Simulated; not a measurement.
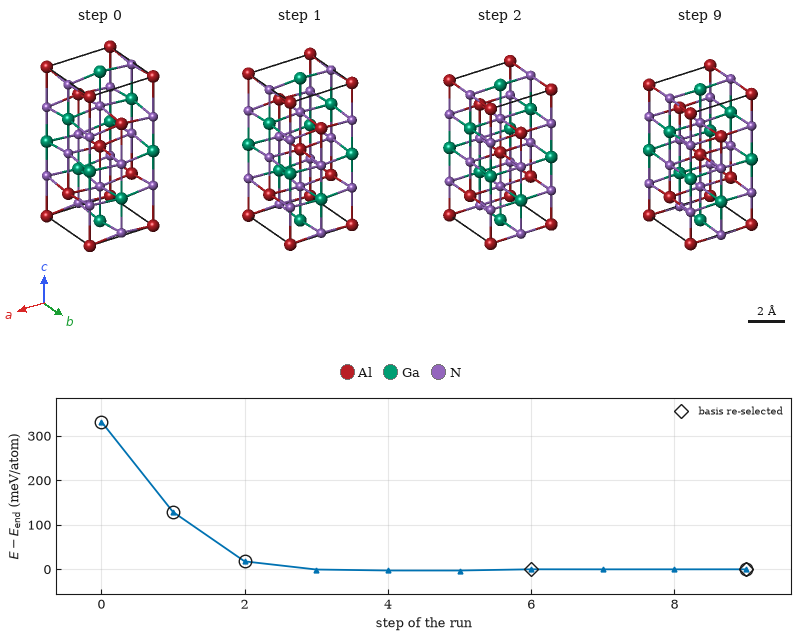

Frames of a relaxation of a crystal of AlGaN$_{2}$ (built on the LiScO2-141 type type), marked on the history of the run. The picture is a ball-and-stick view of the conventional cell (2 times the calculation's cell), seen from a free direction. Lengths and directions refer to the drawn axes.

Computed with DFT, PBEsol, plane waves, PAW. Set-up: plane-wave cutoff 420 eV; k-point mesh 8 × 8 × 8; occupations fermi dirac; smearing width 0.03 eV; no spin polarisation; cell and atoms relaxed; force threshold 0.01 eV/Å; at most 120 steps.

> Describe the path.

After 7 accepted moves (9 points after the start) the energy has fallen by 332 meV per atom. The largest force component goes from 1.2 to under 0.0001 eV/Å. Pressure: −28.10 GPa at the start and −0.01 GPa at the end. At 2 points the geometry stayed and the basis and grid were re-selected for the new cell (energy shift of 2.7 meV per atom at most each time). The largest moves relative to the cell, 0.21 Å, are those of N atoms. Al and Ga stay in place. The volume changes by −18.9 %, with a = b 4.292 → 4.134 Å (−3.7 %), c 9.480 → 8.291 Å (−12.5 %). Among the contacts that change: Al–N 2.559 → 2.025 Å, Al–N 2.155 → 2.067 Å, Ga–N 2.155 → 2.067 Å, Ga–N 2.181 → 2.121 Å. Bond angles that change, for instance: Al–N–Al 169.9° → 177.3°, Ga–N–Ga 169.9° → 177.3°, N–Ga–N 169.9° → 177.3°. The space group stays I4_1/amd (No. 141). Energy changes below include the shifts from bases selected anew. From step 0 to 1: N atoms move most (0.07 Å), volume −9.8 %, energy −203 meV per atom. From step 1 to 2: N atoms move most (0.09 Å), volume −8.2 %, energy −111 meV per atom. From step 2 to 9: N atoms move most (0.06 Å), volume −2.0 %, energy −17.9 meV per atom.

| step | E − E(0), meV/atom | largest force component, eV/Å | pressure, GPa | volume, Å³/atom | note |
| --- | --- | --- | --- | --- | --- |
| 0 | 0.00 | 1.1815 | -28.10 | 10.917 |  |
| 1 | -203.18 | 1.1914 | -16.91 | 9.844 |  |
| 2 | -314.43 | 0.7449 | -3.11 | 9.034 |  |
| 3 | -332.77 | 0.1514 | -0.93 | 8.916 |  |
| 4 | -334.96 | 0.0362 | 0.21 | 8.867 |  |
| 5 | -335.00 | 0.0060 | -0.02 | 8.874 |  |
| 6 | -332.28 | 0.0068 | -0.54 | 8.874 | same geometry, new basis |
| 7 | -332.39 | 0.0006 | 0.06 | 8.853 |  |
| 8 | -332.38 | 0.0000 | 0.00 | 8.855 |  |
| 9 | -332.31 | 0.0000 | -0.01 | 8.855 | same geometry, new basis |

Cost: the PBEsol relaxation behind this (8 atoms in its input) needed 32 s of wall time on 4 threads of Intel Xeon Platinum 8259CL (Skylake/Cascade Lake), with a peak memory of 0.59 GiB. Command: `dft run input.yaml --threads 4 --pin off --max-ram 4608MiB --backend cpu --events-out ev --progress --plain --runs-dir out`. The host was shared, so the time is rough. The program was a development build.
